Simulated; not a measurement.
Consider BN (slab).

Input file:

```
crystal:
  lattice:
    - [2.5088397655, 0.0, 0.0]
    - [-1.2544198827, 2.1727189709, 0.0]
    - [0.0, 0.0, 17.5]
  atoms:
    - { symbol: B, position: [0.3333333333, 0.6666666667, 0.2571428571] }
    - { symbol: "N", position: [0.6666666667, 0.3333333333, 0.2571284759] }
    - { symbol: B, position: [0.3333333333, 0.8333333333, 0.4641446173] }
    - { symbol: "N", position: [0.6666666667, 0.5, 0.4641680184] }
basis:
  ecutwfc: 420
kpoints:
  mp_grid: { grid: [12, 12, 1] }
hamiltonian:
  xc: pbe
  dispersion: d3bj
scf:
  occupations: { method: gaussian, width: 0.05 }
output:
  forces: true
  eigenvalues: true
  write_density: true
  write_potential: true
  elf: true
  volumetric_format: npy
relax:
  adjacent_minimum: "off"
  f_tol: 0.003
  max_steps: 20
  constraints: [{ site: 0 }, { sites: [1, 2, 3], fix: xy }]
efield:
  axis: 3
  dipole_correction: true
  ramp_width: 0.04
```

Run with:

```sh
dft run input.yaml --threads 1 --pin off --max-ram 3072MiB --backend cpu --events-out ev --progress --plain --runs-dir out
```

The fields are those of the relaxed geometry.

The calculation used DFT PBE+D3(BJ), scalar-relativistic, plane waves, PAW.

> What will maps of the valence pseudo-density and electron localisation function show?

B–N (1.45 Å): the density is about 1.8 e/Å³ at the midpoint; the ELF peaks at about 0.95 between the atoms, as expected for a shared but strongly polarised pair.

> Does the calculation make it a metal, or give it a gap?

It is gapped, with a Kohn–Sham gap of 4.2 eV on the k-point mesh, an upper bound to the gap of this method.

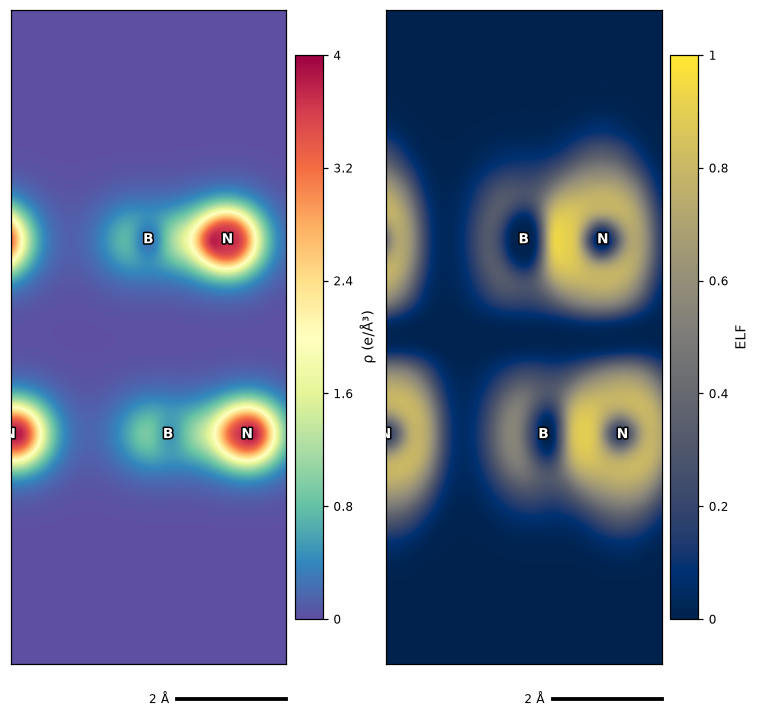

Computed valence pseudo-density and electron localisation function on the (110) plane of the calculation cell, a cut from vacuum to vacuum, in this order. 

The density is the valence pseudo-density of a PAW calculation; it isn't the true density close to the nuclei.

Time and hardware: the PBE+D3(BJ) relaxation behind this (4 atoms in its input) took 27 s of wall time on one thread of Arm Neoverse V2, with a peak memory of 0.41 GiB. The host was shared, so the time is rough. The program was a development build.
